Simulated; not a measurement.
## A homologous series of junctions, from (C≡C)1 chain with isocyanide ends, between Al atomic chains

How fast does the conductance fall as the molecule grows?

Program: an electronic-structure code. Level of theory: DFT PBE, plane waves, PAW; relaxation of a junction, electrodes held but for their tips, in the first sound run; inputs show where later runs differ. Results are calculated unless marked as measured.

**1. Starting point**

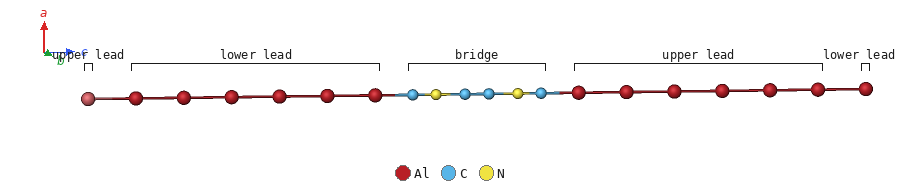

The starting structure, seen from the side, with the c axis across the page (aluminium red, carbon blue, nitrogen yellow). Some periodic images of atoms are drawn too.

The cell holds 18 atoms: 12 Al, 4 C and 2 N. Its edges and angles: a = 7.000 Å, b = 7.000 Å, c = 36.754 Å, α = 90.0°, β = 90.0°, γ = 90.0°. Electrodes: Al atomic chain; the apex atoms were set 10.244 Å apart; the free molecule is [C-]#[N+]C#C[N+]#[C-]. Regions: lower lead, 6 atoms (6 Al); bridge, 6 atoms (4 C and 2 N); upper lead, 6 atoms (6 Al). Vacuum lies along a and b. The structure is stacked along c, and the current runs across the ab planes.

**2. Relaxation of the scattering region, 18 atoms, molecule oligoyne 1, isocyanide ends, units 1**

The bridge and the electrodes' tips relax, while 8 atoms stay at the lead's spacing, so that the ends still repeat as a lead. The cutoff is set under the files' recommended one to save time.

input.yaml

```yaml
crystal:
  lattice:
    - [7.0, 0.0, 0.0]
    - [0.0, 7.0, 0.0]
    - [0.0, 0.0, 36.7538510805]
  atoms:
    - { symbol: Al, position: [0.499999809, 0.500000002, 0.0] }
    - { symbol: Al, position: [0.499999809, 0.500000002, 0.06557136] }
    - { symbol: Al, position: [0.499999809, 0.500000002, 0.13114272] }
    - { symbol: Al, position: [0.499999809, 0.500000002, 0.19671408] }
    - { symbol: Al, position: [0.499999809, 0.500000002, 0.26228544] }
    - { symbol: Al, position: [0.499999809, 0.500000002, 0.3278568] }
    - { symbol: C, position: [0.499999984, 0.500000003, 0.379312632] }
    - { symbol: "N", position: [0.500000092, 0.500000004, 0.411143585] }
    - { symbol: C, position: [0.500000191, 0.500000002, 0.450890704] }
    - { symbol: C, position: [0.500000181, 0.499999999, 0.483537938] }
    - { symbol: "N", position: [0.500000085, 0.499999996, 0.523285057] }
    - { symbol: C, position: [0.499999979, 0.499999998, 0.555116008] }
    - { symbol: Al, position: [0.499999809, 0.500000002, 0.60657184] }
    - { symbol: Al, position: [0.499999809, 0.500000002, 0.6721432] }
    - { symbol: Al, position: [0.499999809, 0.500000002, 0.73771456] }
    - { symbol: Al, position: [0.499999809, 0.500000002, 0.80328592] }
    - { symbol: Al, position: [0.499999809, 0.500000002, 0.86885728] }
    - { symbol: Al, position: [0.499999809, 0.500000002, 0.93442864] }
kpoints:
  mp_grid: { grid: [1, 1, 1] }
scf:
  occupations: { method: fermi_dirac, width: 0.1 }
hamiltonian:
  xc: pbe
relax:
  constraints: [{ sites: [0, 1, 2, 3, 14, 15, 16, 17] }]
  f_tol: 0.07
  max_steps: 30
basis:
  ecutwfc: "340 eV"
```

Command:

```sh
> dft run input.yaml --threads 4 --pin off --max-ram 16384MiB --backend cpu --events-out ev --progress --plain --runs-dir out
```

Numbers of over 12 decimals in the logs are rounded to 6 here.

The program printed:

```text
Warning: the atoms were moved onto the symmetric positions of the space group found under crystal.symmetry.tolerance 1.0e-5 (fractional; no operation is sought that the atoms, as they stand in a round, miss by more than twice it, and no atom is moved by as much as it), and the run uses the moved positions. Before a round's move an operation carried an atom to 4.06e-6 Å from where it should land, the largest such dist [...]
Warning: basis.ecutwfc = 340 eV is below the records' recommended 420 eV, and the density's cutoff is lower with it unless basis.ecutrho_ratio is high enough to keep the records' density cutoff: compare with a run at a higher cutoff
Engine: dft, aarch64-unknown-linux-gnu
Pseudopotentials: kind: paw
Pseudopotential: Al, paw, valence charge 3, recommended cutoff 420 eV (normal), Al.paw
Pseudopotential: C, paw, valence charge 4, recommended cutoff 420 eV (normal), C.paw
Pseudopotential: N, paw, valence charge 5, recommended cutoff 420 eV (normal), N.paw
Functional definition: PBE
  parameter kappa = 0.804
  parameter beta = 0.066725
  exchange = pbe_x(kappa = kappa, mu = beta*pi^2/3)
  correlation = pbe_c(beta = beta)
Crystal: 18 atoms, lattice volume = 1800.939 Å³
Basis set: ecut = 340 eV, 25699 PW (Γ), exchange–correlation on 90×90×450 points (8 copies of the dense FFT grid, shifted against one another)
Bands: 49, of which v1, the nominal top of the filled ones, is band 31 counted from 1 (30 counted from 0)
Symmetry: 16 space group operations
Space group: P4/mmm (ITA 123), of the structure as read, at distance tolerance 1.2e-4 Å
k-points: 1
Non-local potential: Al, projectors of the file, l = 0: 2, l = 1: 2, l = 2: 1
Non-local potential: C, projectors of the file, l = 0: 2, l = 1: 2, l = 2: 1
Non-local potential: N, projectors of the file, l = 0: 2, l = 1: 2, l = 2: 1
PAW form: soft (Blöchl's): semilocal exchange-correlation on the pseudo side does not see the compensation charge
PAW one-centre angular grid: Al, 110 points (default); XC on 64 Gauss nodes
PAW one-centre angular grid: C, 110 points (default); XC on 64 Gauss nodes
PAW one-centre angular grid: N, 110 points (default); XC on 64 Gauss nodes
Initial density: superposition of atomic densities (neutral atoms: chi_scale 0, normalization atom), corrected by the library's trained network
Initial wavefunctions: pseudopotential atomic-orbital guess
Functional: x = pbe(κ = 0.804, μ = 0.219515), c = pbe(β = 0.066725)
SCF iter   1: F=—  HF=-8190.390704 eV  |F-HF|=—  |Δ(HF+E_count)|=         —  Δρ=6.89e-3  dr2=8.66e0  ethr=1.77e-3  ⟨swp⟩=23.0  Hψ=283  notcnv=0
preconditioner: auto → LDOS  [insulator: Δε(μ)=0.406 eV  Ē_g=5.101 eV  σ=0.100 eV  W_gap=0.59  n_scr=122 (ndim 8)  ℏωp=6.3 eV  f_vac=0.492  D(μ)=16.07/eV (n_scr^D=62)  ε∞_Penn≈2.5  β→1.0]
SCF iter   2: F=—  HF=-8189.954718 eV  |F-HF|=—  |Δ(HF+E_count)|=   4.36e-1  Δρ=4.26e-3  dr2=4.02e0  ethr=1.77e-3  ⟨swp⟩=9.0  Hψ=133  notcnv=0
SCF iter   3: F=—  HF=-8189.817766 eV  |F-HF|=—  |Δ(HF+E_count)|=   1.37e-1  Δρ=1.41e-3  dr2=2.02e-1  ethr=1.77e-3  ⟨swp⟩=4.0  Hψ=72  notcnv=0
SCF iter   4: F=—  HF=-8189.804231 eV  |F-HF|=—  |Δ(HF+E_count)|=   1.35e-2  Δρ=9.82e-4  dr2=5.47e-2  ethr=3.26e-4  ⟨swp⟩=2.0  Hψ=95  notcnv=0
SCF iter   5: F=—  HF=-8189.800712 eV  |F-HF|=—  |Δ(HF+E_count)|=   3.52e-3  Δρ=2.55e-4  dr2=1.05e-2  ethr=8.82e-5  ⟨swp⟩=2.0  Hψ=106  notcnv=0
SCF iter   6: F=—  HF=-8189.800268 eV  |F-HF|=—  |Δ(HF+E_count)|=   4.44e-4  Δρ=4.58e-5  dr2=1.30e-4  ethr=1.69e-5  ⟨swp⟩=1.0  Hψ=49  notcnv=0
SCF iter   7: F=-8189.800239 eV  HF=-8189.800275 eV  |F-HF|=3.52e-5  |Δ(HF+E_count)|=   6.21e-6  Δρ=2.74e-5  dr2=4.27e-5  ethr=1.61e-7  ⟨swp⟩=3.0  Hψ=178  notcnv=0
SCF 1 converged in 7 iterations: F = -8189.800239 eV  dr2 = 4.27e-5
  greatest PAW one-centre occupation: 0.792 electrons in one spin orbital (limit 2), on the N atom at site 10 (counted from 0), in its partial waves of l = 0
relax step   1: F+E_penalty+E_count = -8189.80023928 eV  Δ(F+E_penalty+E_count) = +0.000e0 eV  max|allowed force component| = 1.084e1 eV/Å  Δτ_max = 0.0000 Å  (7 SCF iters, dr2 threshold 1.00e-4 eV, accepted)
Initial density: handed on by an earlier stage of this run
Initial wavefunctions: those handed on with the density
SCF iter   1: F=—  HF=-8191.977838 eV  |F-HF|=—  |Δ(HF+E_count)|=         —  Δρ=8.89e-3  dr2=5.22e0  ethr=3.10e-3  ⟨swp⟩=5.0  Hψ=149  notcnv=0
preconditioner: auto → LDOS  [insulator: Δε(μ)=0.462 eV  Ē_g=5.228 eV  σ=0.100 eV  W_gap=0.65  n_scr=122 (ndim 8)  ℏωp=6.3 eV  f_vac=0.506  D(μ)=17.41/eV (n_scr^D=78)  ε∞_Penn≈2.5  β→1.0]
SCF iter   2: F=—  HF=-8191.624289 eV  |F-HF|=—  |Δ(HF+E_count)|=   3.54e-1  Δρ=4.33e-3  dr2=2.08e0  ethr=3.10e-3  ⟨swp⟩=5.0  Hψ=153  notcnv=0
SCF iter   3: F=—  HF=-8191.519001 eV  |F-HF|=—  |Δ(HF+E_count)|=   1.05e-1  Δρ=7.52e-4  dr2=8.06e-2  ethr=3.10e-3  ⟨swp⟩=4.0  Hψ=60  notcnv=0
SCF iter   4: F=—  HF=-8191.518501 eV  |F-HF|=—  |Δ(HF+E_count)|=   5.00e-4  Δρ=1.73e-4  dr2=2.44e-3  ethr=1.30e-4  ⟨swp⟩=4.0  Hψ=52  notcnv=0  defer=1
SCF iter   5: F=-8191.518503 eV  HF=-8191.518505 eV  |F-HF|=1.75e-6  |Δ(HF+E_count)|=   3.94e-6  Δρ=5.36e-5  dr2=7.10e-5  ethr=1.61e-7  ⟨swp⟩=4.0  Hψ=224  notcnv=0
SCF 2 converged in 5 iterations: F = -8191.518503 eV  dr2 = 7.10e-5
  greatest PAW one-centre occupation: 0.799 electrons in one spin orbital (limit 2), on the N atom at site 10 (counted from 0), in its partial waves of l = 0
relax step   2: F+E_penalty+E_count = -8191.51850281 eV  Δ(F+E_penalty+E_count) = -1.718e0 eV  max|allowed force component| = 5.640e0 eV/Å  Δτ_max = 0.1109 Å  (5 SCF iters, dr2 threshold 1.00e-4 eV, accepted)
SCF iter   1: F=—  HF=-8192.234148 eV  |F-HF|=—  |Δ(HF+E_count)|=         —  Δρ=6.65e-3  dr2=2.41e0  ethr=3.10e-3  ⟨swp⟩=5.0  Hψ=126  notcnv=0
preconditioner: auto → LDOS  [insulator: Δε(μ)=0.425 eV  Ē_g=5.167 eV  σ=0.100 eV  W_gap=0.62  n_scr=122 (ndim 8)  ℏωp=6.3 eV  f_vac=0.506  D(μ)=16.82/eV (n_scr^D=70)  ε∞_Penn≈2.5  β→1.0]
SCF iter   2: F=—  HF=-8192.145236 eV  |F-HF|=—  |Δ(HF+E_count)|=   8.89e-2  Δρ=5.66e-3  dr2=3.23e0  ethr=3.10e-3  ⟨swp⟩=3.0  Hψ=106  notcnv=0
SCF iter   3: F=—  HF=-8191.959056 eV  |F-HF|=—  |Δ(HF+E_count)|=   1.86e-1  Δρ=6.59e-4  dr2=8.92e-2  ethr=3.10e-3  ⟨swp⟩=3.0  Hψ=51  notcnv=0
SCF iter   4: F=—  HF=-8191.956296 eV  |F-HF|=—  |Δ(HF+E_count)|=   2.76e-3  Δρ=2.31e-4  dr2=1.13e-2  ethr=1.44e-4  ⟨swp⟩=2.0  Hψ=63  notcnv=0
SCF iter   5: F=—  HF=-8191.955791 eV  |F-HF|=—  |Δ(HF+E_count)|=   5.05e-4  Δρ=8.73e-5  dr2=3.65e-4  ethr=1.82e-5  ⟨swp⟩=1.0  Hψ=49  notcnv=0
SCF iter   6: F=-8191.955746 eV  HF=-8191.955777 eV  |F-HF|=3.10e-5  |Δ(HF+E_count)|=   1.33e-5  Δρ=4.66e-5  dr2=5.52e-5  ethr=1.61e-7  ⟨swp⟩=4.0  Hψ=197  notcnv=0
SCF 3 converged in 6 iterations: F = -8191.955746 eV  dr2 = 5.52e-5
  greatest PAW one-centre occupation: 0.810 electrons in one spin orbital (limit 2), on the N atom at site 10 (counted from 0), in its partial waves of l = 0
relax step   3: F+E_penalty+E_count = -8191.95574626 eV  Δ(F+E_penalty+E_count) = -4.372e-1 eV  max|allowed force component| = 1.378e0 eV/Å  Δτ_max = 0.0576 Å  (6 SCF iters, dr2 threshold 1.00e-4 eV, accepted)
[...]
relax step   4: F+E_penalty+E_count = -8191.98892474 eV  Δ(F+E_penalty+E_count) = -3.318e-2 eV  max|allowed force component| = 5.402e-1 eV/Å  Δτ_max = 0.0195 Å  (5 SCF iters, dr2 threshold 1.00e-4 eV, accepted)
[...]
relax step   5: F+E_penalty+E_count = -8191.99332912 eV  Δ(F+E_penalty+E_count) = -4.404e-3 eV  max|allowed force component| = 2.083e-2 eV/Å  Δτ_max = 0.0077 Å  (4 SCF iters, dr2 threshold 1.82e-5 eV, accepted)
iter 1 solved again at ethr=5.15e-9 eV; its pass at ethr=3.10e-3 eV (dr2=3.20e-6 eV) is discarded
SCF iter   1: F=—  HF=-8191.993589 eV  |F-HF|=—  |Δ(HF+E_count)|=         —  Δρ=1.30e-5  dr2=3.22e-6  ethr=5.15e-9  ⟨swp⟩=2.0  Hψ=123  notcnv=0
preconditioner: auto → LDOS  [insulator: Δε(μ)=0.460 eV  Ē_g=5.083 eV  σ=0.100 eV  W_gap=0.67  n_scr=122 (ndim 8)  ℏωp=6.3 eV  f_vac=0.506  D(μ)=17.37/eV (n_scr^D=78)  ε∞_Penn≈2.5  β→1.0]
SCF iter   2: F=—  HF=-8191.993330 eV  |F-HF|=—  |Δ(HF+E_count)|=   2.58e-4  Δρ=7.81e-6  dr2=1.58e-6  ethr=5.15e-9  ⟨swp⟩=3.0  Hψ=88  notcnv=0
SCF iter   3: F=—  HF=-8191.993330 eV  |F-HF|=—  |Δ(HF+E_count)|=   2.36e-7  Δρ=2.64e-6  dr2=2.65e-7  ethr=2.55e-9  ⟨swp⟩=2.0  Hψ=62  notcnv=0
SCF iter   4: F=-8191.993330 eV  HF=-8191.993330 eV  |F-HF|=2.76e-8  |Δ(HF+E_count)|=   1.66e-8  Δρ=1.13e-6  dr2=4.99e-8  ethr=1.61e-10  ⟨swp⟩=5.0  Hψ=168  notcnv=0
SCF 6 converged in 4 iterations: F = -8191.993330 eV  dr2 = 4.99e-8
relax step   6: F+E_penalty+E_count = -8191.99333010 eV  Δ(F+E_penalty+E_count) = -9.894e-7 eV  max|allowed force component| = 2.148e-2 eV/Å  Δτ_max = 0.0000 Å  (4 SCF iters, accepted)
SCF converged after 4 iterations
Free energy (F): -8191.993330 eV
Harris-Foulkes:  -8191.993330 eV  (|F-HF|=2.76e-8)
Internal energy: -8191.413405 eV  (E = F + TS)
E sigma→0 (E₀):  -8191.703368 eV
Entropy (-TS):   -0.579925 eV (-32.218 meV/atom)
Fermi energy:    -2.287852 eV
--- Per-component energies (eV) ---
  E_band       = -506.690981
  E_kinetic    = 846.142179
  E_local      = -5916.523613  (includes V_loc(G=0)·N_el)
  E_nonlocal   = 331.448567
  E_hartree    = 2509.892323
  E_xc         = -743.986627
  E_vxc        = -676.592225  (∫ρ·V_xc dr)
  E_paw        = -6261.434536  (= ΣΔE_a)
  E_vpaw       = -110.945823  (= ΣTr[D̂ρ^β])
  E_aug_tail   = 0.000578  (compensation charges beyond the density's cutoff)
  E_ewald      = 1043.047724
  E_smearing   = -0.579925  (= −TS)
  E_closure    = -0.000000  (closes the sum)
  Σ components = -8191.993330   (vs F -8191.993330, Δ=0.00e0)
--- Forces (eV/Å), atoms counted from 1 ---
  atom   1  Al     0.00000000     0.00000000    -0.00398203
  atom   2  Al     0.00000000     0.00000000     0.03063531
  atom   3  Al     0.00000000     0.00000000     0.08265781
  atom   4  Al    -0.00000000     0.00000000     0.61028466
  atom   5  Al    -0.00000000     0.00000000    -0.00697403
  atom   6  Al    -0.00000000     0.00000000    -0.01682721
  atom   7  C     -0.00000000     0.00000000     0.00326906
  atom   8  N      0.00000000     0.00000000     0.02098924
  atom   9  C     -0.00000000     0.00000000    -0.02148079
  atom  10  C     -0.00000000     0.00000000     0.02148079
  atom  11  N      0.00000000     0.00000000    -0.02098924
  atom  12  C      0.00000000     0.00000000    -0.00326906
  atom  13  Al    -0.00000000     0.00000000     0.01682721
  atom  14  Al    -0.00000000     0.00000000     0.00697403
  atom  15  Al    -0.00000000     0.00000000    -0.61028466
  atom  16  Al    -0.00000000     0.00000000    -0.08265781
  atom  17  Al     0.00000000     0.00000000    -0.03063531
  atom  18  Al     0.00000000    -0.00000000     0.00398203
  max |Σ_I F_I| component: 1.82e-17 eV/Å
--- Relaxed structure (6 steps of the walk, 6 accepted, 0 SCFs on fresh bases) ---
  F+E_penalty+E_count = -8191.99333010 eV   max|allowed force component| = 2.148e-2 eV/Å
  atoms:
    - { symbol: Al, position: [0.5, 0.5, 2.2222220591450181e-10] }
    - { symbol: Al, position: [0.5, 0.5, 0.065571] }
    - { symbol: Al, position: [0.5, 0.5, 0.131143] }
    - { symbol: Al, position: [0.5, 0.5, 0.196714] }
    - { symbol: Al, position: [0.5, 0.5, 0.264410] }
    - { symbol: Al, position: [0.5, 0.5, 0.332124] }
    - { symbol: C, position: [0.500000, 0.5, 0.382208] }
    - { symbol: N, position: [0.5, 0.5, 0.415914] }
    - { symbol: C, position: [0.5, 0.5, 0.449830] }
    - { symbol: C, position: [0.5, 0.5, 0.484599] }
    - { symbol: N, position: [0.5, 0.5, 0.518514] }
    - { symbol: C, position: [0.500000, 0.5, 0.552221] }
    - { symbol: Al, position: [0.5, 0.5, 0.602304] }
    - { symbol: Al, position: [0.5, 0.5, 0.670018] }
    - { symbol: Al, position: [0.5, 0.5, 0.737715] }
    - { symbol: Al, position: [0.5, 0.5, 0.803286] }
    - { symbol: Al, position: [0.5, 0.5, 0.868857] }
    - { symbol: Al, position: [0.5, 0.5, 0.934429] }
```

The job ended after 11 s (4 threads of Arm Neoverse V1, shared host; peak memory 0.83 GiB; 40 s of CPU time).

Step by step:

| step | energy less that of the first step (eV) | largest force component (eV/Å) |
| --- | --- | --- |
| 1 | 0.0000 | 10.8413 |
| 2 | -1.7183 | 5.6400 |
| 3 | -2.1555 | 1.3783 |
| 4 | -2.1887 | 0.5402 |
| 5 | -2.1931 | 0.0208 |
| 6 | -2.1931 | 0.0215 |

Forces are held to the 16 operations that the run works with; a distortion that breaks them can't arise in this run.

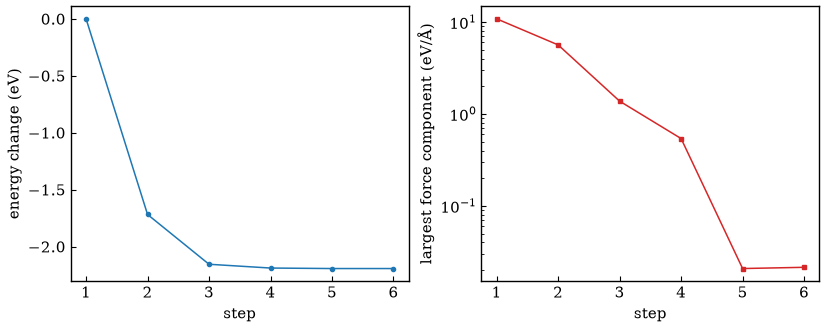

Energy and largest force along the relaxation.

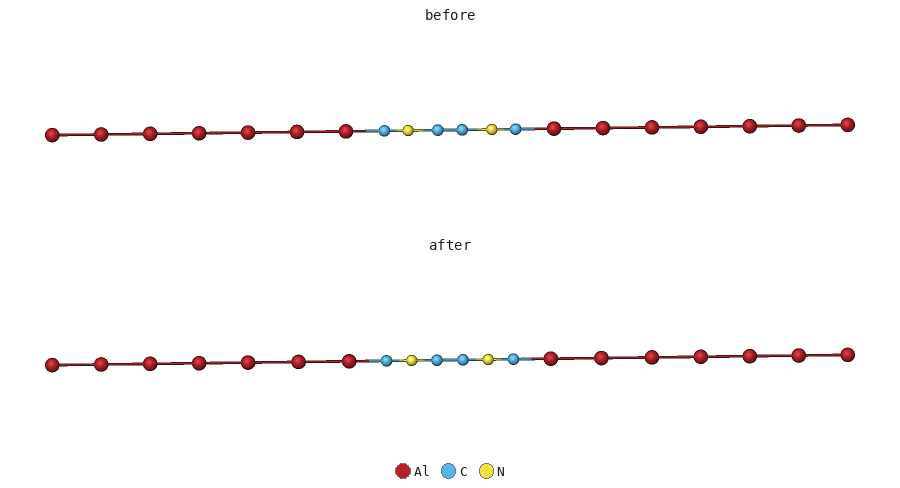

Before and after, at one scale.

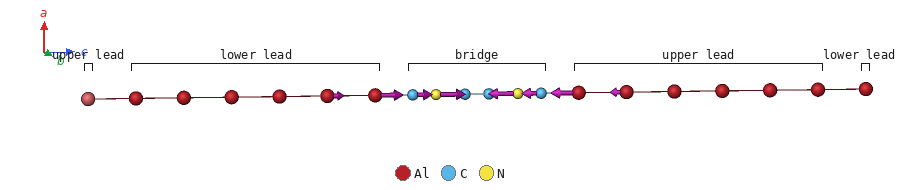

Displacements in the relaxation, exaggerated; the longest in the cell stands for 0.18 Å. Some periodic images of atoms are drawn too.

The atoms that moved most (Å):

| atom | dx | dy | dz | length |
| --- | --- | --- | --- | --- |
| N11 | 0.000 | 0.000 | -0.175 | 0.175 |
| N8 | 0.000 | 0.000 | 0.175 | 0.175 |
| Al6 | 0.000 | 0.000 | 0.157 | 0.157 |
| Al13 | 0.000 | 0.000 | -0.157 | 0.157 |
| C7 | 0.000 | 0.000 | 0.106 | 0.106 |
| C12 | 0.000 | 0.000 | -0.106 | 0.106 |
| Al5 | 0.000 | 0.000 | 0.078 | 0.078 |
| Al14 | 0.000 | 0.000 | -0.078 | 0.078 |

This step gave:

```
energy at zero smearing : -8191.7034 eV
```

The largest force component on a free atom ends at 0.021 eV/Å, under the limit of 0.07. The apex atoms end 9.93 Å apart, and their nearest bridge atoms lie at 1.84 Å (Al–C) and 1.84 Å (Al–C).

(Part 1 of 4 ends here.)

[Logs are printed without paths, hosts, clocks, repeated set-up lines and the standing remarks that a program may print on its own settings, such as how far it seeks lower states.]

[Hosts, paths, dates, database ids (printed as entryN), source tags and the programs' standing remarks are cut or masked in the printed files.]
